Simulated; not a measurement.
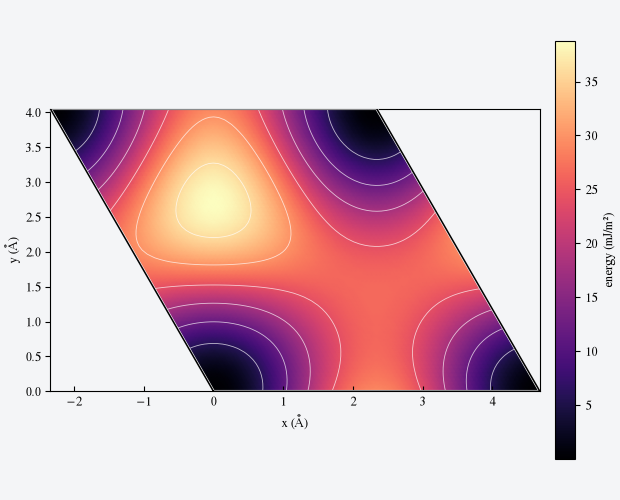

A bilayer of two CdTe sheets of the honeycomb type, the upper one turned by 180 degrees about the normal (4 atoms in the cell). The upper layer of a bilayer is slid over the lower one; relaxed at each slide: nothing; the origin of the map has Te4 above Cd1; the distance between the facing planes is held at 4.40 Å. Places are given modulo a cell vector. The map is drawn in real space over the plane of the slide. The scan uses a 9 × 9 grid; 19 points were computed and 62 follow by symmetry. Energies: mJ/m², counted from the lowest grid point. At a held distance the lowest stacking need not be the one that binds best once the distance relaxes. This map comes from DFT PBE+D3(BJ), scalar-relativistic, plane waves, PAW. Settings: cutoff 420 eV, k-mesh 6×6×1, gaussian smearing 0.05 eV, no spin polarisation.

Drawn: a smooth colour map with a few white contour lines, the outline of one cell of the plane. Between grid points the surface is interpolated.

The lowest grid point is at (0/9, 0/9) of the cell vectors. The highest grid point, (3/9, 6/9) of the cell vectors, lies 38.8 mJ/m² above the lowest. On the interpolated surface the easiest way out of the lowest well to its copy in the next cell or period passes a barrier of about 26 mJ/m². Facing atoms of the upper layer at the lowest point: Te above Cd; at the highest: Te above Te of a deeper plane.

The upper layer is now not turned; all else is set up alike.

Question: What will the new map look like?

Answer: The lowest place stays at (0/9, 0/9) of the cell vectors. The span from the lowest to the highest grid point grows from 38.8 to 41.2 mJ/m². The easiest pass out of the lowest well goes from about 26 to about 19 mJ/m² on the interpolated surfaces. In the new map: facing atoms of the upper layer at the lowest point: Te above Cd; at the highest: Te above Te of a deeper plane.

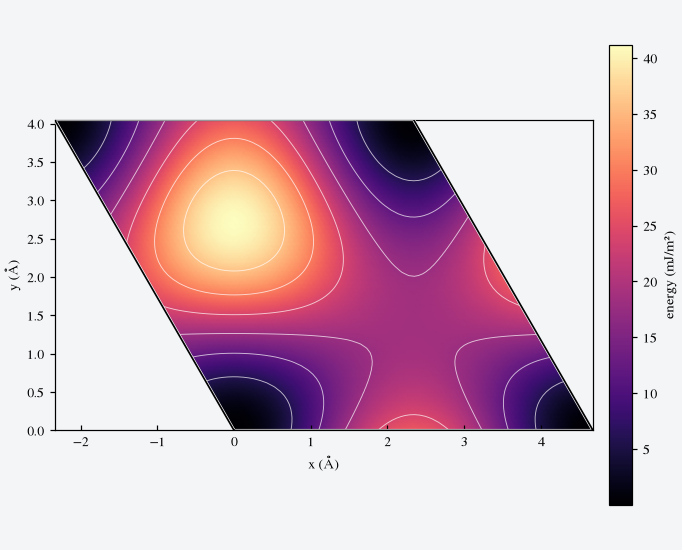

The map after the change, on a colour scale of its own. In the figure: a smooth colour map with a few white contour lines, the outline of one cell of the plane. Between grid points the surface is interpolated.

PAW datasets: the set soft_1.

Cost: of two timed runs behind this (inputs of 4 atoms), the shorter took 8.1 min of wall time and the longer 8.6 min, on one thread of Arm Neoverse V1. Launch command: `dft run input.yaml --threads 1 --pin off --max-ram 3072MiB --backend cpu --events-out ev --progress --plain --runs-dir out`. The hosts were shared, so the times are rough. The program was a development build.
